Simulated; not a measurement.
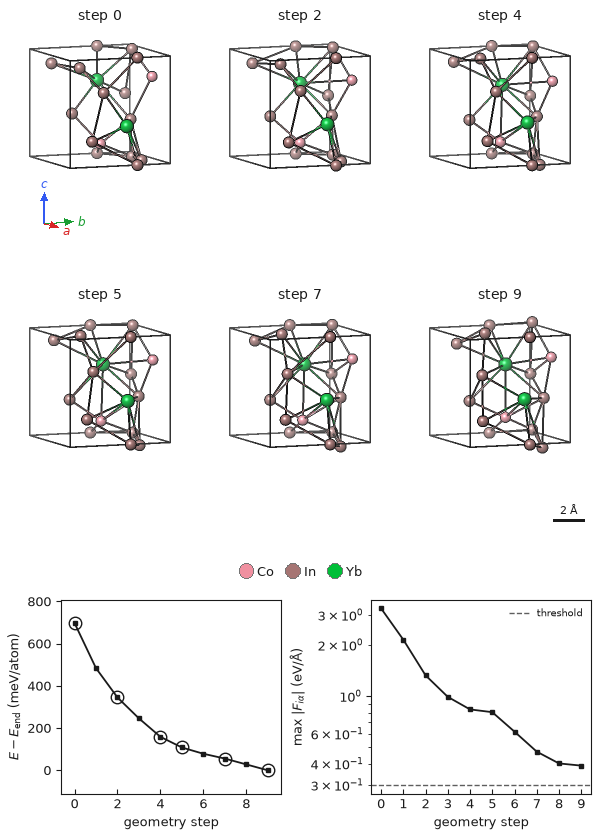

Frames of a relaxation of an amorphous cell of composition YbIn5Co (coarse preliminary run), marked on the history of the run. Style: ball-and-stick. Shown: the cell of the calculation, slightly off an axis.

All numbers below come from an electronic-structure code, DFT PBEsol, scalar-relativistic, plane waves, PAW.

Input
```yaml
crystal:
  lattice:
    - [7.0051363944, 0.0, 0.0]
    - [0.0, 7.0051363944, 0.0]
    - [0.0, 0.0, 7.0051363944]
  atoms:
    - { symbol: Co, position: [0.5670236115, 0.991724718, 0.7634053539] }
    - { symbol: Co, position: [0.3795939725, 0.5527249036, 0.1353725069] }
    - { symbol: In, position: [0.5344589591, 0.7907766889, 0.3697678903] }
    - { symbol: In, position: [0.0044010251, 0.6706717309, 0.0001267436] }
    - { symbol: In, position: [0.0918070226, 0.9151353146, 0.5580208395] }
    - { symbol: In, position: [0.9391808936, 0.2444882677, 0.2291540481] }
    - { symbol: In, position: [0.8358479521, 0.4014800153, 0.6645496295] }
    - { symbol: In, position: [0.269677583, 0.3144689105, 0.4142652489] }
    - { symbol: In, position: [0.7046869633, 0.8312431511, 0.0062498684] }
    - { symbol: In, position: [0.3148645682, 0.8928184767, 0.9953917686] }
    - { symbol: In, position: [0.1211950952, 0.1693149772, 0.8719780563] }
    - { symbol: In, position: [0.4957160537, 0.2991956718, 0.8632461248] }
    - { symbol: Yb, position: [0.2333242339, 0.5785117805, 0.7098933213] }
    - { symbol: Yb, position: [0.8899619902, 0.6102027924, 0.3524712282] }
basis:
  ecutwfc: 420
kpoints:
  mp_grid: { grid: [1, 1, 1] }
hamiltonian:
  xc: pbesol
scf:
  occupations: { method: gaussian, width: 0.1 }
  convergence: { dr2_threshold: 0.0001 }
output:
  forces: true
  stress: false
  eigenvalues: true
relax:
  adjacent_minimum: "off"
  f_tol: 0.3
  max_steps: 10
```

Launched with:
```bash
dft run input.yaml --threads 8 --pin off --max-ram 14336MiB --backend cpu --events-out ev --progress --plain --runs-dir out
```

### What happens along the run?

The relaxation stopped without meeting its thresholds, so the last structure isn't shown to be converged. It used up its limit of 10 steps. The energy falls by 698 meV per atom in 9 geometry steps. The largest force component goes from 3.3 to 0.39 eV/Å. The atom that moves furthest is In7 (1.41 Å roughly along [−1 −2 0]). Largest moves by element: In 1.41 Å, Yb 1.08 Å, Co 0.85 Å. The lattice vectors keep their values. Among the contacts that change: In7–Yb13 3.065 → 5.137 Å, In3–In8 4.123 → 2.852 Å, In8–In12 4.173 → 2.975 Å, In3–In6 4.371 → 3.191 Å. New near contacts form, among them: Co1–In7 (3.50 → 2.60 Å), Co1–Yb13 (3.74 → 3.06 Å), In3–In8 (4.12 → 2.85 Å), In4–In11 (3.72 → 2.79 Å). Near contacts open, among them: In7–Yb13 (3.06 → 5.14 Å). Bond angles that change, for instance: In7–In12–In11 151.9° → 96.6°, Co1–In12–Yb13 130.8° → 82.9°, In7–In11–Yb13 59.8° → 105.2°. Cost: 14 s on 8 threads of Arm Neoverse V1, on a shared host, peak memory 0.55 GiB. From step 0 to 2: In3 moves most (0.37 Å), energy −353 meV per atom. From step 2 to 4: In atoms move most (0.39 Å), energy −186 meV per atom. From step 4 to 5: In7 moves most (0.20 Å), energy −50.6 meV per atom. From step 5 to 7: In7 moves most (0.39 Å), energy −52.5 meV per atom. From step 7 to 9: Co1 moves most (0.37 Å), energy −55.6 meV per atom.

```tsv
step	E − E(0), meV/atom	largest force component, eV/Å
0	0.00	3.2775
1	-213.85	2.1450
2	-352.59	1.3239
3	-451.72	0.9892
4	-538.97	0.8345
5	-589.57	0.8040
6	-619.26	0.6175
7	-642.06	0.4712
8	-669.78	0.4017
9	-697.63	0.3899
```

Limits of the set-up: the k-point mesh may be coarse for a cell with partly filled bands; the periodic images lie only 7.0 Å apart, so the values are limited by the cell's size; an element that often carries a moment was run without spin polarisation; 4f states are treated without a Hubbard U.
